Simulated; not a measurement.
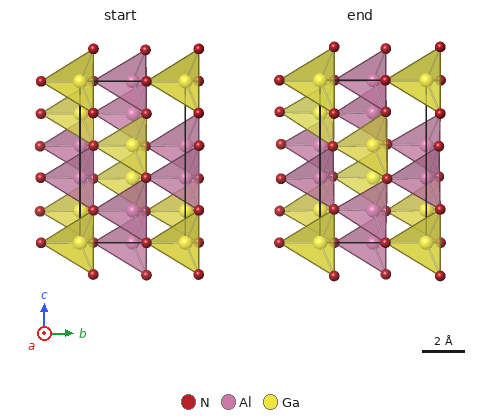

The structure of a crystal of AlGaN$_{2}$ (a generated structure, set up in P1) (coarse preliminary run) before (left) and after (right) a relaxation, at one scale.

Style: polyhedral. Shown: the cell of the calculation, reduced to other axes, along the a axis. Lengths and directions refer to the drawn axes.

Case: elements placed on the zinc blende lattice with unlike neighbours.

All numbers below come from DFT PBE, scalar-relativistic, plane waves, PAW. (plane-wave cutoff 420 eV; k-point mesh 3 × 3 × 2; occupations gaussian; smearing width 0.1 eV; mesh shifted by (0, 0, 0.5); no spin polarisation; cell and atoms relaxed; force threshold 0.04 eV/Å; at most 50 steps)

Q: What changed between the two?

A: An N atom moves most relative to the cell: 0.094 Å along [−2 3 2]. Largest moves by element: N 0.094 Å, Ga 0.049 Å, Al 0.032 Å. Cell: a = b 5.445 → 5.480 Å (+0.6 %), c 8.317 → 8.369 Å (+0.6 %). Volume +1.9 %. Some distances before and after: Ga–N 1.885 → 1.975 Å, Ga–N 1.902 → 1.983 Å, Al–N 1.985 → 1.911 Å, Al–N 1.973 → 1.900 Å. Among the angles between lasting bonds that change: Al–N–Al 107.9° → 112.5°, Ga–N–Ga 110.9° → 106.2°, N–Al–N 107.5° → 111.6°. The space group (tolerance 0.01 Å) goes from P1 (No. 1) to Cm (No. 8). Over 3 accepted moves (4 points after the start) the energy falls by 34.4 meV per atom. Largest force component: 1.9 eV/Å at the start, 0.0024 eV/Å at the end. The pressure goes from 4.56 to 0.11 GPa. The SCF was repeated once at an unchanged geometry on a basis and grid sized afresh for the cell, which shifted the energy by 0.8 meV per atom at most. Cost: 14 s on 4 threads of Intel(R) Xeon(R) 6975P-C (Granite Rapids) (shared host), peak memory 0.79 GiB.
